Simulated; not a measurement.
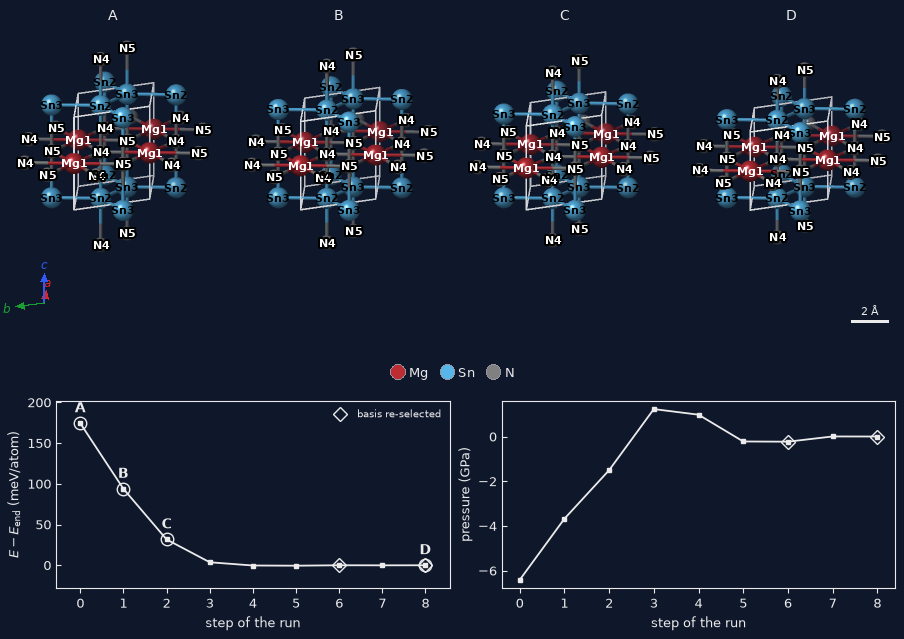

Frames of a relaxation of solid MgSn$_{2}$N$_{2}$ (a generated structure, set up in P6/mmm) (coarse preliminary run), marked on the history of the run. A ball-and-stick model of the cell of the calculation, seen from a free direction.

These are results of an electronic-structure code, DFT PBE, scalar-relativistic, plane waves, PAW, not measurements. Set-up: plane-wave cutoff 420 eV; k-point mesh 6 × 6 × 4; occupations gaussian; smearing width 0.1 eV; no spin polarisation; cell and atoms relaxed; force threshold 0.04 eV/Å; at most 70 steps.

**What happens along the run?**

After 6 accepted moves (8 points after the start) the energy has fallen by 174 meV per atom. All forces vanish by symmetry, so only the cell relaxes. The pressure goes from −6.41 to 0.01 GPa. The SCF was repeated twice at an unchanged geometry on a basis and grid sized afresh for the cell, which shifted the energy by 0.5 meV per atom at most. No atom moves by more than 0.005 Å relative to the cell. Cell: a = b 4.648 → 4.767 Å (+2.6 %), c 5.280 → 4.440 Å (−15.9 %). Volume −11.5 %. Some distances before and after: Sn2–N4 2.640 → 2.220 Å, Mg1–N4 2.683 → 2.752 Å, Sn2–Sn3 2.683 → 2.752 Å. The space group stays P6/mmm (No. 191). Energy changes below include the shifts from bases selected anew. From step 0 to 1: volume −6.4 %, energy −80.6 meV per atom. From step 1 to 2: volume −4.4 %, energy −62.1 meV per atom. From step 2 to 8: volume −1.2 %, energy −31.7 meV per atom.

| step | E − E(0), meV/atom | pressure, GPa | volume, Å³/atom | note |
| --- | --- | --- | --- | --- |
| 0 | 0.00 | -6.41 | 19.755 |  |
| 1 | -80.56 | -3.67 | 18.499 |  |
| 2 | -142.67 | -1.50 | 17.693 |  |
| 3 | -170.69 | 1.24 | 17.107 |  |
| 4 | -174.67 | 0.99 | 17.269 |  |
| 5 | -174.90 | -0.21 | 17.514 |  |
| 6 | -174.36 | -0.22 | 17.514 | same geometry, new basis |
| 7 | -174.46 | 0.01 | 17.479 |  |
| 8 | -174.38 | 0.01 | 17.479 | same geometry, new basis |

Timing: the PBE cell relaxation behind this (5 atoms in its input) took 16 s (wall time) on one thread of Intel Xeon 6975P-C (Granite Rapids), with a peak memory of 0.42 GiB. Launch command: `dft run input.yaml --threads 1 --pin off --max-ram 2560MiB --backend cpu --events-out ev --progress --plain --runs-dir out`. The host was shared with other jobs. The program was a development build.
